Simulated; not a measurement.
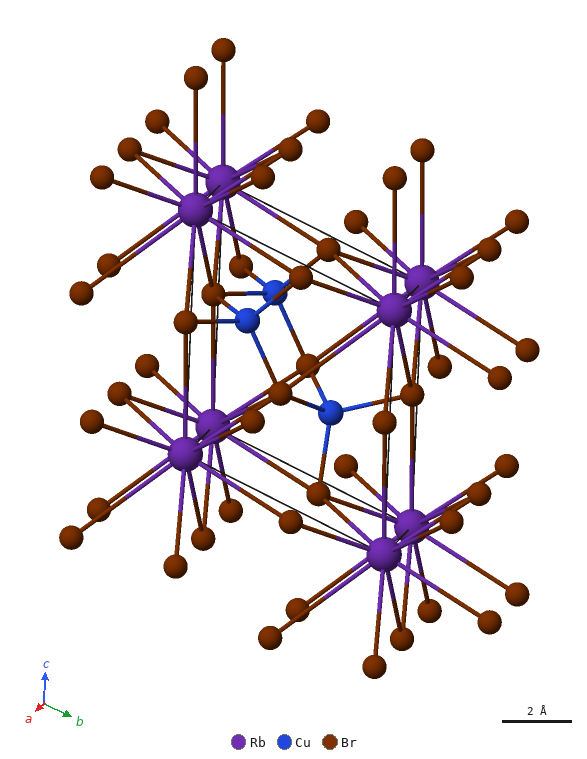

An orthographic ball-and-stick view of the structure, slightly off an axis. Atoms at the boundary of the unit cell (the box) are drawn once for each face, edge or corner they touch. Some atoms of the next cells are drawn as well.

RbCu2Br3, a = 4.03 Å, b = 6.48 Å, c = 7.10 Å, α = 114.31°, β = 102.07°, γ = 99.07°.

Results below were computed with DFT, PBEsol, plane waves, PAW; the settings were plane waves up to 420 eV, k-points about 0.30 Å⁻¹ apart, Fermi-Dirac smearing of 0.05 eV, no spin polarisation.

What is the electronic character?

A semiconductor at this level, with a gap of 1.03 eV, direct.

Starting structure: a structure type filled with these elements by a generator (whether the compound takes this form wasn't checked). It is drawn as it came out of a relaxation with DFT, PBEsol, plane waves, PAW.

Cost: the PBEsol relaxation behind this (6 atoms in its input) needed 17 min of wall time on 2 threads of Arm Neoverse V2, with a peak memory of 0.8 GiB. The host was shared, and the program was a development build.
